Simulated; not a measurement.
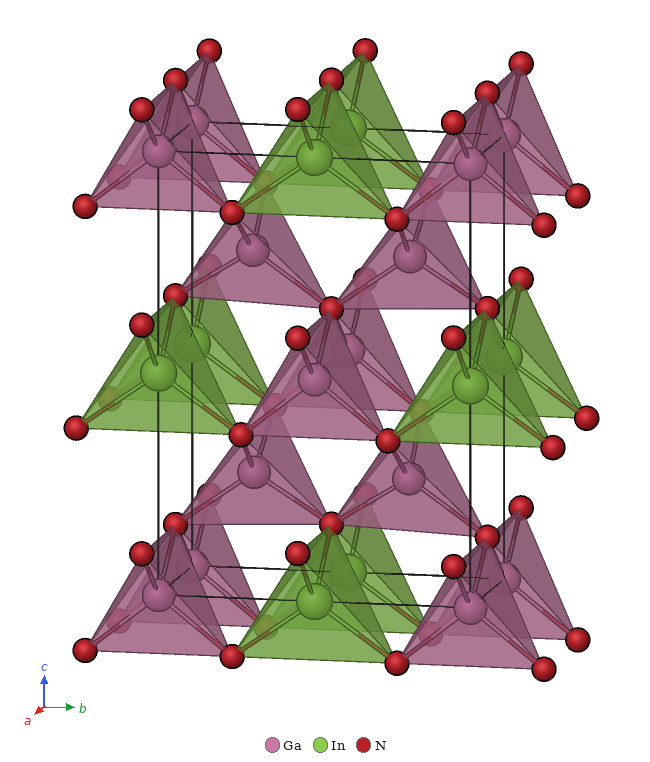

The crystal in a polyhedral representation, seen slightly off an axis. The parallelepiped is the conventional unit cell. Some atoms of the next cells are drawn as well.

InGa3N4, space group Amm2 (No. 38), a = 3.263 Å, b = 6.548 Å, c = 9.279 Å, α = 90.00°, β = 90.00°, γ = 90.00°. Origin of the cell: a structure type filled with these elements by a generator (whether the compound takes this form wasn't checked). Earlier steps of the study, as a rule a relaxation of our own, may have changed the cell and positions, so they can lie some per cent off the listed ones. The program was used for an electronic-structure calculation on it.

This one geometry was computed with an electronic-structure code (DFT, plane waves, PAW) at five levels of theory: PBE, PBE with spin-orbit coupling, HSE06, r2SCAN and PBE0. It was relaxed beforehand with r2SCAN.

### Which level gives the highest pressure at this volume, and what does that say about its equilibrium volume?

Highest: PBE (5.5 GPa) and PBE with spin-orbit coupling (5.4 GPa), which points to the largest equilibrium volume. Lowest, with the smallest volume: HSE06 (-0.5 GPa) and PBE0 (-0.7 GPa). Levels within 0.5 GPa of each other can't be told apart.

### How does the band gap change with the level of theory?

PBE: a gap of 0.82 eV, direct; PBE with spin-orbit coupling: a gap of 0.82 eV, direct; r2SCAN: a gap of 1.17 eV, direct; HSE06: a gap of 1.97 eV, direct; PBE0: a gap of 2.65 eV, direct.

### Collect the results in a table.

| level | cutoff (eV) | k-mesh of the run's cell | gap (eV) | pressure (GPa) |
| --- | --- | --- | --- | --- |
| PBE | 420 | 8×6×6 | 0.82 | 5.5 |
| PBE with spin-orbit coupling | 420 | 8×6×6 | 0.82 | 5.4 |
| HSE06 | 420 | 4×4×4 | 1.97 | -0.5 |
| r2SCAN | 500 | 8×6×6 | 1.17 | 0.0 |
| PBE0 | 420 | 4×4×4 | 2.65 | -0.7 |

Gaps are taken on the k-mesh or band path of each run.

Timing: 5 timed runs behind this (inputs of 8 atoms) took 13 s to 1.9 min of wall time each (median 63 s), on 4 threads of Arm Neoverse V2. Among them: PBE band structure, 13 s; r2SCAN single point, 17 s; PBE0 single point, 1.9 min; HSE06 single point, 1.9 min. Launch command: `dft run input.yaml --threads 4 --pin off --max-ram 6451MiB --backend cpu --events-out ev --progress --plain --runs-dir out`. The times give a sense of scale, and aren't a controlled comparison. The hosts were shared, so the times are rough. The program was a development build.
